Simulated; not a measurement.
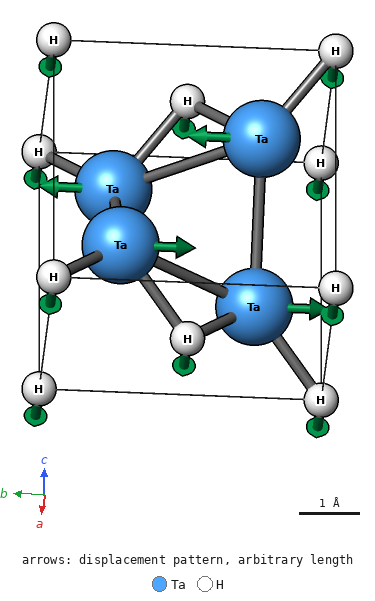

Normal modes of a crystal of Ta$_{2}$H (a generated structure), space group C222 (No. 21), at the zone centre. The optical levels lie at 113, 147, 177, 1012, 1338, 1399 cm⁻¹. One mode is drawn. Displacements are drawn as green arrows; their common scale and sign are arbitrary. A ball-and-stick model of the conventional cell (2 times the calculation's cell), seen from a free direction. Lengths and directions refer to the drawn axes.

All numbers below come from an electronic-structure code, DFT PBE, scalar-relativistic, plane waves, PAW. (plane-wave cutoff 420 eV; k-point mesh 16 × 16 × 10; occupations fermi dirac; smearing width 0.15 eV; no spin polarisation)

The frequencies depend somewhat on the k-mesh and the smearing.

Question: Which of these frequencies is the drawn mode's?

Answer: The level at 113 cm⁻¹. This is the B₃ mode, the lowest optical level, infrared- and Raman-active by symmetry. It mainly bends the Ta–Ta, H–Ta bonds. The crystal is a metal, so free carriers screen the infrared response.

Cost: the PBE phonon run behind this took 2.8 min on one thread of Intel Xeon 6975P-C (Granite Rapids), with a peak memory of 1.7 GiB. Launch command: `dft run input.yaml --threads 1 --pin off --max-ram 2560MiB --backend cpu --events-out ev --progress --plain --runs-dir out`. The host was shared, so the time is rough. The program was a development build.
